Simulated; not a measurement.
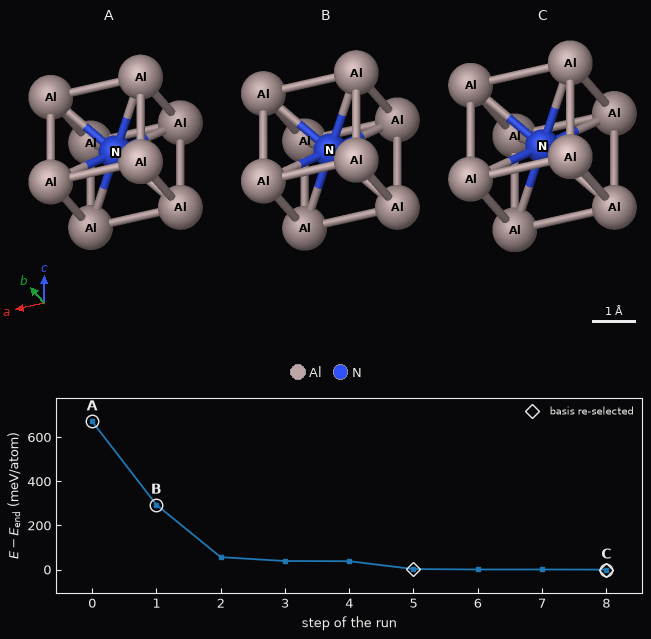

Frames of a relaxation of solid AlN (built on the CsCl type), marked on the history of the run. The picture is a ball-and-stick view of the cell of the calculation, seen from a free direction.

All numbers below come from DFT, PBEsol, plane waves, PAW. Settings: plane-wave cutoff 420 eV; k-point mesh 8 × 8 × 8; occupations fermi dirac; smearing width 0.03 eV; no spin polarisation; cell and atoms relaxed; force threshold 0.01 eV/Å; at most 120 steps.

Describe the path.

The energy falls by 671 meV per atom in 6 accepted moves (8 points after the start). All forces vanish by symmetry, so only the cell relaxes. The pressure goes from 119.75 to 0.04 GPa. At 2 points the geometry stayed and the basis and grid were re-selected for the new cell (energy shift of 35.5 meV per atom at most each time). The atoms keep their places relative to the cell (all moves are under 0.005 Å). The drawn cell changes as follows: a = b = c 2.337 → 2.593 Å (+10.9 %); the volume changes by +36.5 %. Among the contacts that change: Al–Al 2.337 → 2.593 Å, Al–N 2.024 → 2.246 Å. The space group stays Pm-3m (No. 221). Cost: 3.1 s on 2 threads of AMD EPYC 7R13 Processor (Zen 3), on a shared host, peak memory 0.39 GiB. Energy changes below include the shifts from bases selected anew. From step 0 to 1: volume +10.5 %, energy −377 meV per atom. From step 1 to 8: volume +23.6 %, energy −294 meV per atom.
